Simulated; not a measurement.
# Single-point calculation, with input and output: NaNiO$_{2}$ (part 2 of 3)

NaNiO$_{2}$ (R-3m, 4 atoms in the cell); DFT r2SCAN+U, scalar-relativistic, plane waves, PAW, Ueff = 2.5 eV on Ni atom 2 d, spin-polarised; cutoff 500 eV, 7×7×7 k-mesh, Gaussian smearing of 0.05 eV, collinear spins. The structure was built on a prototype by a generator; it need not be a known phase. It belongs to a series of runs on one base structure; here: random orbitals: pairs, low filling.

Geometry of the input (Å; fractional positions):
```
1.4908  0.8607  5.4120
-1.4908  0.8607  5.4120
0.0000  -1.7214  5.4120
Na 0.5000  0.5000  0.5000
Ni 0.0000  0.0000  0.0000
O  0.2667  0.2667  0.2667
O  0.7333  0.7333  0.7333
```

### Output, continued
```
SCF iter   1: F=—  HF=-8470.553890 eV  |F-HF|=—  |Δ(HF+E_count)|=         —  Δρ=1.85e-1 (↑1.10e-1 ↓1.85e-1)  dr2=2.60e1  dr2_τ=5.86e-2  dr2_m=6.60e-1  M=0.743 μB ∫|m|=0.760 μB  β_m=0.30  ethr=3.10e-3  ⟨swp⟩=5.5  Hψ=31877  notcnv=0
preconditioner: auto → Kerker (q_TF=auto, 2.698 Å⁻¹)  [metal: Δε(μ)=0.003 eV  Ē_g=17.025 eV  σ=0.050 eV  W_gap=0.03  n_scr=16 (ndim 8)  ℏωp=31.0 eV  f_vac=0.000  D(μ)=3.04/eV (n_scr^D=30)]
spin=Collinear: Kerker preconditioning applied to the charge; magnetization (m = ρ↑ − ρ↓) channel mixes plain (no charge-response kernel on spin).
SCF iter   2: F=—  HF=-8468.526581 eV  |F-HF|=—  |Δ(HF+E_count)|=    2.03e0  Δρ=9.04e-2 (↑7.98e-2 ↓9.04e-2)  dr2=5.53e0  dr2_τ=1.44e-1  dr2_m=8.50e-1  M=1.000 μB ∫|m|=1.278 μB  β_m=1.00  ethr=3.10e-3  ⟨swp⟩=4.3  Hψ=21217  notcnv=0  defer=89  κ⁻¹=1.0e0(r=1)
preconditioner: auto → none  [insulator: Δε(μ)=0.070 eV  Ē_g=16.748 eV  σ=0.050 eV  W_gap=0.68  n_scr=16 (ndim 8)  ℏωp=31.0 eV  f_vac=0.000  D(μ)=0.14/eV (n_scr^D=0)  ε∞_Penn≈4.4]
SCF iter   3: F=—  HF=-8467.721188 eV  |F-HF|=—  |Δ(HF+E_count)|=   8.05e-1  Δρ=3.50e-2 (↑3.37e-2 ↓3.50e-2)  dr2=1.08e0  dr2_τ=1.93e-2  dr2_m=4.65e-3  M=1.000 μB ∫|m|=1.316 μB  β_m=0.30  ethr=3.10e-3  ⟨swp⟩=3.0  Hψ=19919  notcnv=0  defer=164  κ⁻¹=5.5e-3(r=2)
SCF iter   4: F=—  HF=-8468.331343 eV  |F-HF|=—  |Δ(HF+E_count)|=   6.10e-1  Δρ=2.65e-2 (↑2.43e-2 ↓2.65e-2)  dr2=6.61e-1  dr2_τ=1.12e-2  dr2_m=3.83e-2  M=1.000 μB ∫|m|=1.232 μB  β_m=0.30  ethr=2.78e-3  ⟨swp⟩=3.0  Hψ=15952  notcnv=0  defer=172  κ⁻¹=6.9e-4(r=3)
SCF iter   5: F=—  HF=-8468.551827 eV  |F-HF|=—  |Δ(HF+E_count)|=   2.20e-1  Δρ=1.49e-2 (↑9.68e-3 ↓1.49e-2)  dr2=1.50e-1  dr2_τ=4.13e-3  dr2_m=4.98e-3  M=1.000 μB ∫|m|=1.304 μB  β_m=1.00  ethr=1.69e-3  ⟨swp⟩=2.8  Hψ=12853  notcnv=0  defer=172  κ⁻¹=2.6e-4(r=4)
SCF iter   6: F=—  HF=-8468.699882 eV  |F-HF|=—  |Δ(HF+E_count)|=   1.48e-1  Δρ=9.74e-3 (↑7.06e-3 ↓9.74e-3)  dr2=9.46e-2  dr2_τ=2.24e-4  dr2_m=9.17e-4  M=1.000 μB ∫|m|=1.318 μB  β_m=1.00  ethr=3.85e-4  ⟨swp⟩=2.3  Hψ=12125  notcnv=0  defer=172  κ⁻¹=9.4e-6(r=5)
SCF iter   7: F=—  HF=-8468.774818 eV  |F-HF|=—  |Δ(HF+E_count)|=   7.49e-2  Δρ=4.02e-3 (↑2.99e-3 ↓4.02e-3)  dr2=1.64e-2  dr2_τ=1.23e-4  dr2_m=4.77e-4  M=1.000 μB ∫|m|=1.318 μB  β_m=1.20  ethr=2.42e-4  ⟨swp⟩=2.1  Hψ=9792  notcnv=0  defer=172
Mixer restart at iter 7: flushing history
spin-set hold released at iteration 7 (site moments contracting): the magnetisation degrees of freedom join the quasi-Newton model from the next iteration; the mixer history was flushed
SCF iter   8: F=—  HF=-8468.824547 eV  |F-HF|=—  |Δ(HF+E_count)|=   4.97e-2  Δρ=4.09e-3 (↑4.09e-3 ↓3.12e-3)  dr2=1.23e-2  dr2_τ=2.07e-4  dr2_m=5.77e-4  M=1.000 μB ∫|m|=1.311 μB  β_m=1.20  ethr=4.22e-5  ⟨swp⟩=2.0  Hψ=17195  notcnv=0  defer=172  κ⁻¹=1.0e0(r=1)
SCF iter   9: F=—  HF=-8468.838367 eV  |F-HF|=—  |Δ(HF+E_count)|=   1.38e-2  Δρ=2.57e-3 (↑1.40e-3 ↓2.57e-3)  dr2=4.32e-3  dr2_τ=2.49e-5  dr2_m=2.69e-4  M=1.000 μB ∫|m|=1.322 μB  β_m=1.20  ethr=3.16e-5  ⟨swp⟩=2.4  Hψ=14112  notcnv=0  defer=172  κ⁻¹=8.7e-3(r=2)
SCF iter  10: F=—  HF=-8468.854010 eV  |F-HF|=—  |Δ(HF+E_count)|=   1.56e-2  Δρ=2.29e-3 (↑1.31e-3 ↓2.29e-3)  dr2=3.75e-3  dr2_τ=2.19e-5  dr2_m=1.54e-4  M=1.000 μB ∫|m|=1.326 μB  β_m=1.20  ethr=1.11e-5  ⟨swp⟩=2.2  Hψ=14950  notcnv=0  defer=172  κ⁻¹=7.2e-4(r=3)
SCF iter  11: F=—  HF=-8468.870514 eV  |F-HF|=—  |Δ(HF+E_count)|=   1.65e-2  Δρ=9.57e-4 (↑6.17e-4 ↓9.57e-4)  dr2=2.66e-4  dr2_τ=3.83e-6  dr2_m=2.81e-5  M=1.000 μB ∫|m|=1.335 μB  β_m=1.20  ethr=9.61e-6  ⟨swp⟩=2.0  Hψ=15785  notcnv=0  defer=172  κ⁻¹=1.4e-4(r=4)
SCF iter  12: F=—  HF=-8468.870977 eV  |F-HF|=—  |Δ(HF+E_count)|=   4.63e-4  Δρ=6.61e-4 (↑6.61e-4 ↓4.49e-4)  dr2=1.83e-4  dr2_τ=1.97e-6  dr2_m=1.43e-5  M=1.000 μB ∫|m|=1.340 μB  β_m=1.20  ethr=6.82e-7  ⟨swp⟩=2.2  Hψ=16115  notcnv=0  defer=172  κ⁻¹=9.3e-5(r=5)
SCF iter  13: F=—  HF=-8468.871700 eV  |F-HF|=—  |Δ(HF+E_count)|=   7.23e-4  Δρ=3.62e-4 (↑3.62e-4 ↓2.42e-4)  dr2=4.46e-5  dr2_τ=4.90e-7  dr2_m=3.77e-6  M=1.000 μB ∫|m|=1.342 μB  β_m=1.20  ethr=4.70e-7  ⟨swp⟩=2.0  Hψ=13803  notcnv=0  defer=172  κ⁻¹=1.1e-5(r=6)
Mixer restart at iter 13: flushing history
SCF iter  14: F=-8469.625489 eV  HF=-8468.871706 eV  |F-HF|=7.54e-1  |Δ(HF+E_count)|=         —  Δρ=3.62e-4 (↑3.62e-4 ↓2.42e-4)  dr2=4.48e-5  dr2_τ=4.92e-7  dr2_m=3.79e-6  M=1.000 μB ∫|m|=1.342 μB  β_m=1.20  ethr=1.14e-7  ⟨swp⟩=1.0  Hψ=8103  notcnv=0  defer=172
SCF iter  15: F=-8469.721728 eV  HF=-8469.279892 eV  |F-HF|=4.42e-1  |Δ(HF+E_count)|=   4.08e-1  Δρ=9.32e-3 (↑9.32e-3 ↓6.84e-3)  dr2=6.49e-2  dr2_τ=3.90e-4  dr2_m=5.78e-3  M=1.000 μB ∫|m|=1.326 μB  β_m=1.20  ethr=1.14e-7  ⟨swp⟩=2.0  Hψ=11363  notcnv=0  defer=172  κ⁻¹=1.0e0(r=1)
SCF iter  16: F=-8469.785447 eV  HF=-8469.627631 eV  |F-HF|=1.58e-1  |Δ(HF+E_count)|=   3.48e-1  Δρ=1.15e-2 (↑7.48e-3 ↓1.15e-2)  dr2=7.07e-2  dr2_τ=1.25e-3  dr2_m=3.90e-3  M=1.000 μB ∫|m|=1.340 μB  β_m=1.20  ethr=1.14e-7  ⟨swp⟩=4.6  Hψ=31527  notcnv=0  defer=172  κ⁻¹=2.0e-1(r=2)
SCF iter  17: F=-8470.030826 eV  HF=-8469.912701 eV  |F-HF|=1.18e-1  |Δ(HF+E_count)|=   2.85e-1  Δρ=9.64e-3 (↑8.43e-3 ↓9.64e-3)  dr2=1.77e-2  dr2_τ=4.82e-4  dr2_m=3.69e-3  M=1.000 μB ∫|m|=1.334 μB  β_m=1.20  ethr=1.14e-7  ⟨swp⟩=3.5  Hψ=24029  notcnv=0  defer=172  κ⁻¹=1.4e-2(r=3)
SCF iter  18: F=-8470.082320 eV  HF=-8469.985649 eV  |F-HF|=9.67e-2  |Δ(HF+E_count)|=   7.29e-2  Δρ=7.12e-3 (↑6.79e-3 ↓7.12e-3)  dr2=1.90e-2  dr2_τ=2.84e-4  dr2_m=1.69e-3  M=1.000 μB ∫|m|=1.333 μB  β_m=1.20  ethr=1.14e-7  ⟨swp⟩=3.0  Hψ=24682  notcnv=0  defer=172  κ⁻¹=1.3e-2(r=4)
SCF iter  19: F=-8470.156306 eV  HF=-8470.080782 eV  |F-HF|=7.55e-2  |Δ(HF+E_count)|=   9.51e-2  Δρ=5.22e-3 (↑4.94e-3 ↓5.22e-3)  dr2=4.79e-3  dr2_τ=1.16e-4  dr2_m=2.67e-3  M=1.000 μB ∫|m|=1.363 μB  β_m=1.20  ethr=1.14e-7  ⟨swp⟩=3.0  Hψ=22950  notcnv=0  defer=172  κ⁻¹=4.5e-3(r=5)
SCF iter  20: F=-8470.188324 eV  HF=-8470.119102 eV  |F-HF|=6.92e-2  |Δ(HF+E_count)|=   3.83e-2  Δρ=4.93e-3 (↑4.93e-3 ↓4.78e-3)  dr2=4.17e-3  dr2_τ=1.10e-4  dr2_m=2.75e-3  M=1.000 μB ∫|m|=1.391 μB  β_m=1.20  ethr=1.14e-7  ⟨swp⟩=3.0  Hψ=20173  notcnv=0  defer=172  κ⁻¹=4.1e-4(r=6)
SCF iter  21: F=-8470.241698 eV  HF=-8470.183056 eV  |F-HF|=5.86e-2  |Δ(HF+E_count)|=   6.40e-2  Δρ=4.19e-3 (↑3.04e-3 ↓4.19e-3)  dr2=2.34e-3  dr2_τ=6.84e-5  dr2_m=1.07e-3  M=1.000 μB ∫|m|=1.456 μB  β_m=1.20  ethr=1.14e-7  ⟨swp⟩=3.0  Hψ=23114  notcnv=0  defer=172  κ⁻¹=3.7e-4(r=7)
SCF iter  22: F=-8470.318010 eV  HF=-8470.294515 eV  |F-HF|=2.35e-2  |Δ(HF+E_count)|=   1.11e-1  Δρ=3.20e-3 (↑2.88e-3 ↓3.20e-3)  dr2=5.71e-3  dr2_τ=6.63e-5  dr2_m=8.11e-4  M=1.000 μB ∫|m|=1.614 μB  β_m=1.20  ethr=1.14e-7  ⟨swp⟩=3.7  Hψ=27512  notcnv=0  defer=176  κ⁻¹=3.7e-4(r=8)
SCF iter  23: F=-8470.323691 eV  HF=-8470.302952 eV  |F-HF|=2.07e-2  |Δ(HF+E_count)|=   8.44e-3  Δρ=2.38e-3 (↑1.82e-3 ↓2.38e-3)  dr2=1.21e-3  dr2_τ=2.12e-5  dr2_m=3.91e-4  M=1.000 μB ∫|m|=1.603 μB  β_m=1.20  ethr=1.14e-7  ⟨swp⟩=3.3  Hψ=23073  notcnv=0  defer=176  κ⁻¹=3.8e-4(r=8)
SCF iter  24: F=-8470.351369 eV  HF=-8470.340349 eV  |F-HF|=1.10e-2  |Δ(HF+E_count)|=   3.74e-2  Δρ=3.30e-3 (↑3.30e-3 ↓2.26e-3)  dr2=1.38e-3  dr2_τ=3.22e-5  dr2_m=1.48e-3  M=1.000 μB ∫|m|=1.682 μB  β_m=1.20  ethr=1.14e-7  ⟨swp⟩=3.0  Hψ=22752  notcnv=0  defer=176  κ⁻¹=5.3e-4(r=8)
SCF iter  25: F=-8470.364493 eV  HF=-8470.356318 eV  |F-HF|=8.17e-3  |Δ(HF+E_count)|=   1.60e-2  Δρ=3.60e-3 (↑3.60e-3 ↓2.31e-3)  dr2=2.53e-3  dr2_τ=3.41e-5  dr2_m=1.12e-3  M=1.000 μB ∫|m|=1.728 μB  β_m=1.20  ethr=1.14e-7  ⟨swp⟩=3.0  Hψ=22611  notcnv=0  defer=176  κ⁻¹=2.4e-3(r=8)
SCF iter  26: F=-8470.366914 eV  HF=-8470.361628 eV  |F-HF|=5.29e-3  |Δ(HF+E_count)|=   5.31e-3  Δρ=3.47e-3 (↑3.47e-3 ↓1.67e-3)  dr2=2.28e-3  dr2_τ=3.22e-5  dr2_m=1.17e-3  M=1.000 μB ∫|m|=1.710 μB  β_m=1.20  ethr=1.14e-7  ⟨swp⟩=2.8  Hψ=19583  notcnv=0  defer=176  κ⁻¹=3.0e-3(r=8)
SCF iter  27: F=-8470.381216 eV  HF=-8470.378303 eV  |F-HF|=2.91e-3  |Δ(HF+E_count)|=   1.67e-2  Δρ=1.70e-3 (↑1.67e-3 ↓1.70e-3)  dr2=1.36e-3  dr2_τ=1.28e-5  dr2_m=1.64e-4  M=1.000 μB ∫|m|=1.772 μB  β_m=1.20  ethr=1.14e-7  ⟨swp⟩=3.0  Hψ=23409  notcnv=0  defer=176  κ⁻¹=3.7e-3(r=8)
SCF iter  28: F=-8470.384686 eV  HF=-8470.383041 eV  |F-HF|=1.64e-3  |Δ(HF+E_count)|=   4.74e-3  Δρ=1.21e-3 (↑1.21e-3 ↓1.18e-3)  dr2=7.89e-4  dr2_τ=8.58e-6  dr2_m=9.88e-5  M=1.000 μB ∫|m|=1.771 μB  β_m=1.20  ethr=1.14e-7  ⟨swp⟩=2.6  Hψ=17899  notcnv=0  defer=176  κ⁻¹=1.7e-3(r=8)
SCF iter  29: F=-8470.386873 eV  HF=-8470.385895 eV  |F-HF|=9.78e-4  |Δ(HF+E_count)|=   2.85e-3  Δρ=1.20e-3 (↑1.20e-3 ↓7.51e-4)  dr2=4.40e-4  dr2_τ=5.29e-6  dr2_m=1.14e-4  M=1.000 μB ∫|m|=1.766 μB  β_m=1.20  ethr=1.14e-7  ⟨swp⟩=2.5  Hψ=15459  notcnv=0  defer=176  κ⁻¹=7.6e-4(r=8)
SCF iter  30: F=-8470.388342 eV  HF=-8470.388015 eV  |F-HF|=3.27e-4  |Δ(HF+E_count)|=   2.12e-3  Δρ=4.44e-4 (↑4.28e-4 ↓4.44e-4)  dr2=4.28e-5  dr2_τ=1.07e-6  dr2_m=1.65e-5  M=1.000 μB ∫|m|=1.749 μB  β_m=1.20  ethr=1.14e-7  ⟨swp⟩=2.3  Hψ=16190  notcnv=0  defer=176  κ⁻¹=5.8e-4(r=8)
SCF iter  31: F=-8470.388700 eV  HF=-8470.388589 eV  |F-HF|=1.11e-4  |Δ(HF+E_count)|=   5.74e-4  Δρ=2.91e-4 (↑2.91e-4 ↓2.15e-4)  dr2=1.61e-5  dr2_τ=3.58e-7  dr2_m=6.29e-6  M=1.000 μB ∫|m|=1.746 μB  β_m=1.20  ethr=1.10e-7  ⟨swp⟩=2.0  Hψ=15254  notcnv=0  defer=176  κ⁻¹=6.2e-4(r=8)
SCF iter  32: F=-8470.388746 eV  HF=-8470.388682 eV  |F-HF|=6.41e-5  |Δ(HF+E_count)|=   9.30e-5  Δρ=2.02e-4 (↑2.02e-4 ↓1.60e-4)  dr2=1.24e-5  dr2_τ=1.80e-7  dr2_m=1.41e-6  M=1.000 μB ∫|m|=1.742 μB  β_m=1.20  ethr=4.12e-8  ⟨swp⟩=2.0  Hψ=14944  notcnv=0  defer=176  κ⁻¹=4.6e-4(r=8)
SCF iter  33: F=-8470.388795 eV  HF=-8470.388766 eV  |F-HF|=2.89e-5  |Δ(HF+E_count)|=   8.35e-5  Δρ=1.56e-4 (↑1.56e-4 ↓1.13e-4)  dr2=6.49e-6  dr2_τ=1.06e-7  dr2_m=1.19e-6  M=1.000 μB ∫|m|=1.743 μB  β_m=1.20  ethr=3.17e-8  ⟨swp⟩=2.0  Hψ=14841  notcnv=0  defer=176  κ⁻¹=1.1e-4(r=8)
SCF iter  34: F=-8470.388821 eV  HF=-8470.388811 eV  |F-HF|=1.01e-5  |Δ(HF+E_count)|=   4.53e-5  Δρ=6.27e-5 (↑6.27e-5 ↓4.51e-5)  dr2=8.83e-7  dr2_τ=1.91e-8  dr2_m=1.06e-7  M=1.000 μB ∫|m|=1.743 μB  β_m=1.20  ethr=1.66e-8  ⟨swp⟩=2.0  Hψ=14831  notcnv=0  defer=176  κ⁻¹=7.5e-5(r=8)
SCF iter  35: F=-8470.388826 eV  HF=-8470.388824 eV  |F-HF|=2.71e-6  |Δ(HF+E_count)|=   1.24e-5  Δρ=2.76e-5 (↑2.76e-5 ↓2.54e-5)  dr2=2.37e-7  dr2_τ=5.55e-9  dr2_m=3.04e-8  M=1.000 μB ∫|m|=1.743 μB  β_m=1.20  ethr=2.26e-9  ⟨swp⟩=2.0  Hψ=14855  notcnv=0  defer=176  κ⁻¹=2.8e-4(r=8)
SCF iter  36: F=-8470.388827 eV  HF=-8470.388826 eV  |F-HF|=1.09e-6  |Δ(HF+E_count)|=   2.41e-6  Δρ=1.56e-5 (↑1.56e-5 ↓1.38e-5)  dr2=5.39e-8  dr2_τ=1.29e-9  dr2_m=1.61e-8  M=1.000 μB ∫|m|=1.743 μB  β_m=1.20  ethr=2.56e-10  ⟨swp⟩=6.2  Hψ=38479  notcnv=0  κ⁻¹=9.9e-5(r=8)
SCF iter  37: F=-8470.388827 eV  HF=-8470.388827 eV  |F-HF|=3.93e-7  |Δ(HF+E_count)|=   1.04e-6  Δρ=1.10e-5 (↑8.86e-6 ↓1.10e-5)  dr2=2.64e-8  dr2_τ=4.45e-10  dr2_m=5.22e-9  M=1.000 μB ∫|m|=1.743 μB  β_m=1.20  ethr=1.38e-10  ⟨swp⟩=5.7  Hψ=36022  notcnv=0  κ⁻¹=2.3e-5(r=8)
SCF iter  38: F=-8470.388828 eV  HF=-8470.388827 eV  |F-HF|=1.24e-7  |Δ(HF+E_count)|=   4.60e-7  Δρ=7.06e-6 (↑6.27e-6 ↓7.06e-6)  dr2=1.16e-8  dr2_τ=2.33e-10  dr2_m=2.18e-9  M=1.000 μB ∫|m|=1.743 μB  ethr=6.78e-11  ⟨swp⟩=5.6  Hψ=35099  notcnv=0
WARN: hamiltonian.hubbard: on 2 of 2 specified blocks the occupation matrix of this SCF's result fails the test of the specified filling. At site 1 ↑ (sites count from 0 in the list of atoms of the cell that this SCF solves) the least filled combination of the orbitals specified full has occupation 0.879, and the fullest combination of the orbitals specified empty has occupation 0.911; the filling counts as kept where the first is at least 0.75 and exceeds the second by more than 0.25. The same holds at site 1 ↓. The state of this SCF's result may not hold the specified filling, though these bounds can also misjudge a state that does. This warning does not say which state is lower in energy, or whether the specified filling is a self-consistent state at all; see hamiltonian.hubbard.sites[].starting_ns, Limitations, and scf.initial_density.shell_occupations in the input reference
SCF 1 converged in 38 iterations: F = -8470.388828 eV  dr2 = 1.16e-8
  greatest PAW one-centre occupation: 1.002 electrons in one spin orbital (limit 2), on the Ni atom at site 1 (counted from 0), in its partial waves of l = 1
```

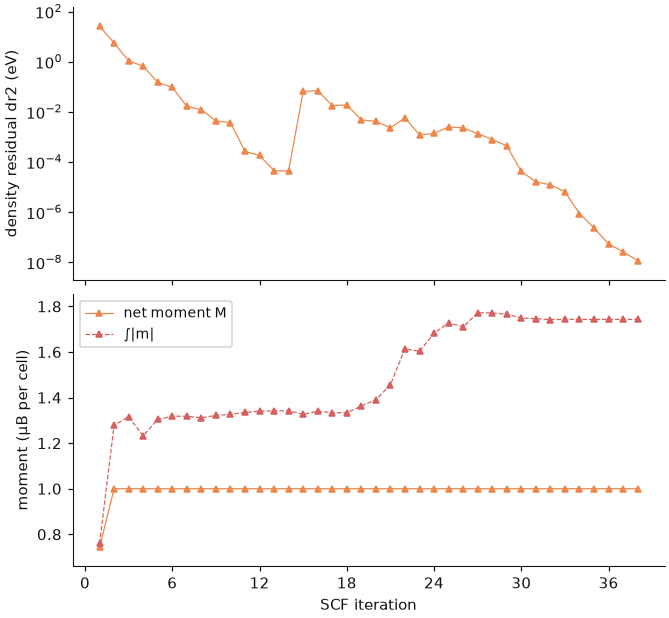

Fig. 1: Convergence of the self-consistent field: density residual dr2 and magnetic moment against the SCF iteration. The residual falls unevenly and jumps up by a factor of two or more 2 times on the way down. The net moment goes from 0.7 to 1.0 μB per cell.

Run time: the run behind this (4 atoms in its input) took 20 s of wall time on 4 threads of Intel Xeon 6975P-C (Granite Rapids), with a peak memory of 0.88 GiB. Launch command: `dft run input.yaml --threads 4 --pin off --max-ram 6144MiB --backend cpu --events-out ev --progress --plain --runs-dir out`. The host was shared, and the program was a development build.
